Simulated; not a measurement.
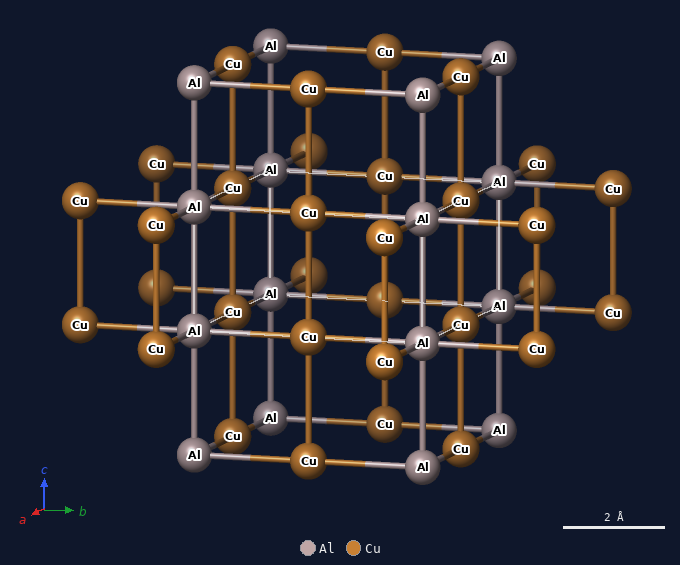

The image is a ball-and-stick drawing of a crystal, viewed slightly off an axis. The wireframe shows the conventional unit cell. The bonded neighbours beyond the faces are included. Cell: a = 4.80 Å, b = 4.80 Å, c = 2.51 Å, α = 90.00°, β = 90.00°, γ = 90.00°.

The cell started as a structure type filled with these elements by a generator (whether the compound takes this form wasn't checked). Earlier steps of the study may have refined or changed the cell and positions. It went into a calculation with the program.

Question: Give a description of the structure.

Answer: Formula: AlCu₂. Its lattice is primitive tetragonal, its space group P4/mmm (No. 123). The cell comprises 1 formula unit: 1 Al, 2 Cu. The Al atoms are each bonded to four Cu and two Al in an octahedral arrangement (about 2.4 Å to Cu, 2.5 Å to Al). Cu is coordinated by two Al and two Cu in a square planar arrangement (about 2.4 Å to Al, 2.5 Å to Cu). The bonds build a three-dimensional framework.

Method: DFT PBE, scalar-relativistic, plane waves, PAW; a cutoff energy of 420 eV, 10×10×18 k-mesh, Gaussian smearing of 0.1 eV, no spin polarisation.

Question: Metal or not?

Answer: No gap: in this calculation bands cross the Fermi level.

Question: What are the atomic charges by Bader's partition?

Answer: Al +0.87 e; Cu -0.43 e.

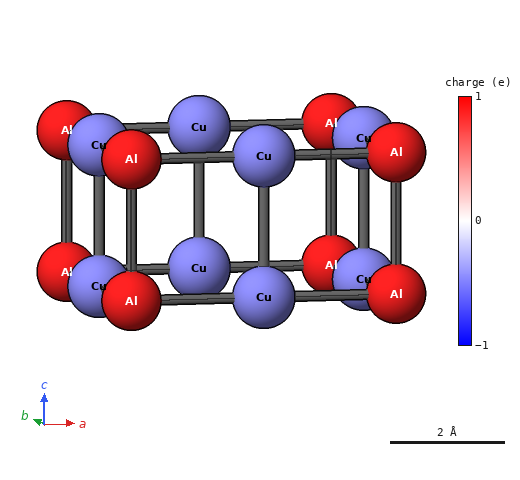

The atoms coloured by those charges. The run's cell of 3 atoms is drawn.

Question: Has the structure come to rest?

Answer: Yes. All forces vanish to within 0.01 eV/Å. The pressure is 0.0 GPa, close to zero.

Cost: the PBE single point behind this (3 atoms in its input) took 39 s on one thread of Intel Xeon 6975P-C (Granite Rapids), with a peak memory of 0.65 GiB. The command was `dft run input.yaml --threads 1 --pin off --max-ram 2560MiB --backend cpu --events-out ev --progress --plain --runs-dir out`. The host was shared, and the program was a development build.
